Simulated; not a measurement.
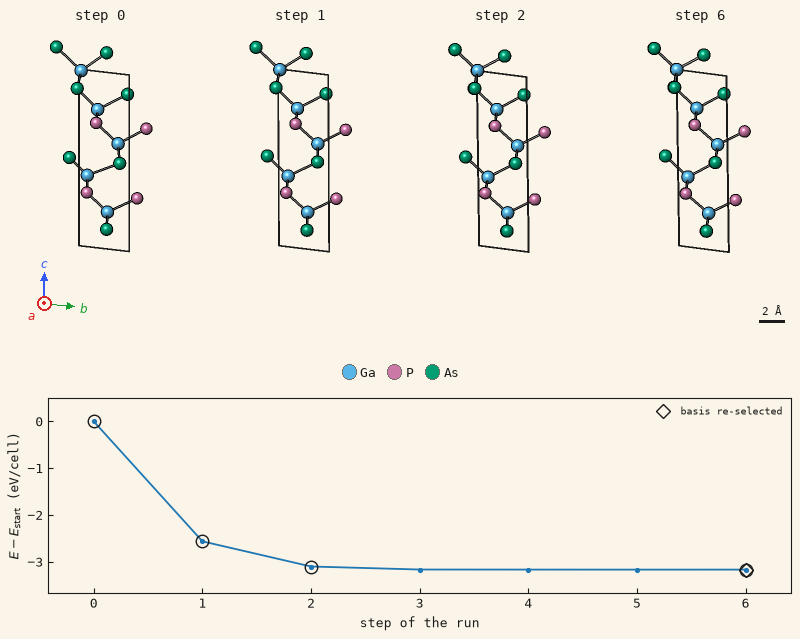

Frames of a relaxation of crystalline Ga$_{5}$As$_{3}$P$_{2}$ (a generated structure, set up in P1) (coarse preliminary run), marked on the history of the run. Style: ball-and-stick. Shown: the cell of the calculation, reduced to other axes, along the a axis. Lengths and directions refer to the drawn axes.

All numbers below come from DFT PBE, scalar-relativistic, plane waves, PAW.

Input file:
```yaml
crystal:
  lattice:
    - [0.0306884579, -4.0558054565, 0.0566679291]
    - [3.9906025977, -0.0306884579, -0.0012514169]
    - [-2.0150780244, 1.8425301446, 14.0298689161]
  atoms:
    - { symbol: Ga, position: [0.5662914908, 0.6239773026, 0.2090785206] }
    - { symbol: Ga, position: [0.0430699776, -0.0060642866, -0.006891749] }
    - { symbol: Ga, position: [0.3711693543, 0.3588579422, 0.7835089294] }
    - { symbol: Ga, position: [0.7780851642, 0.8202959032, 0.6032131738] }
    - { symbol: Ga, position: [0.1661272017, 0.1664168747, 0.4042194139] }
    - { symbol: P, position: [0.3420988054, 0.8787955557, 0.7068930081] }
    - { symbol: P, position: [0.1566866757, 0.7027166119, 0.3064283844] }
    - { symbol: As, position: [0.9657479116, 0.4212697466, 0.8894896774] }
    - { symbol: As, position: [0.8101831873, 0.2124167013, 0.4931751803] }
    - { symbol: As, position: [0.5505402315, 0.0713176483, 0.110885461] }
basis:
  ecutwfc: 420
kpoints:
  mp_grid: { grid: [4, 4, 4] }
hamiltonian:
  xc: pbe
scf:
  occupations: { method: gaussian, width: 0.1 }
  lower_state_search: "off"
output:
  forces: true
  stress: true
  eigenvalues: true
relax:
  adjacent_minimum: "off"
  f_tol: 0.025
  max_steps: 60
  cell: { stress_tol: 0.25 }
```

Launched with:
```bash
dft run input.yaml --threads 4 --pin off --max-ram 8192MiB --backend cpu --events-out ev --progress --plain --runs-dir out
```

**What happens along the run?**

Over 5 accepted moves (6 points after the start) the energy falls by 3.164 eV per cell of the calculation. Largest force component: 6.5 eV/Å at the start, 0.00099 eV/Å at the end. The pressure goes from 4.69 to 0.00 GPa. At 1 point the geometry stayed and the basis and grid were re-selected for the new cell (energy shift of 0.4 meV per cell of the calculation at most each time). As9 moves most relative to the cell: 0.31 Å in a general direction near [−1 −2 0]. Largest moves by element: As 0.31 Å, Ga 0.23 Å, P 0.21 Å. The drawn cell changes as follows: a 3.991 → 4.017 Å (+0.7 %), b 4.056 → 4.017 Å (−1.0 %), c 14.282 → 14.262 Å (−0.1 %), α 96.4° → 98.1°, β 97.9° → 98.1°, γ 90.9° → 90.0°; the volume changes by −0.8 %. Among the contacts that change: Ga5–As9 2.022 → 2.470 Å, Ga3–P6 2.065 → 2.413 Å, Ga5–P7 2.715 → 2.413 Å, Ga5–As9 (another image) 2.766 → 2.470 Å. Among the angles between lasting bonds that change: Ga4–As9–Ga5 120.7° → 109.8°, P6–Ga4–As9 119.6° → 108.8°, Ga4–As9–Ga5 99.7° → 109.8°. The space group (tolerance 0.01 Å) goes from P1 (No. 1) to I-4m2 (No. 119). Energy changes below include the shifts from bases selected anew. From step 0 to 1: As9 moves most (0.20 Å), energy −2.561 eV per cell of the calculation. From step 1 to 2: P7 moves most (0.14 Å), volume −2.3 %, energy −0.537 eV per cell of the calculation. From step 2 to 6: Ga1 moves most (0.09 Å), volume +1.5 %, energy −66.2 meV per cell of the calculation.

```tsv
step	E − E(0), meV/atom	largest force component, eV/Å	pressure, GPa	volume, Å³/atom	note
0	0.00	6.4597	4.69	22.746	
1	-256.06	1.6201	0.59	22.725	
2	-309.79	0.3864	1.11	22.213	
3	-316.26	0.0281	-0.17	22.615	
4	-316.38	0.0349	-0.06	22.578	
5	-316.45	0.0010	0.00	22.556	
6	-316.41	0.0010	0.00	22.556	same geometry, new basis
```

Time and hardware: the PBE cell relaxation behind this (10 atoms in its input) took 2.5 min on 4 threads of Intel Xeon Platinum 8259CL (Skylake/Cascade Lake), with a peak memory of 0.97 GiB. The host was shared with other jobs. The program was a development build.
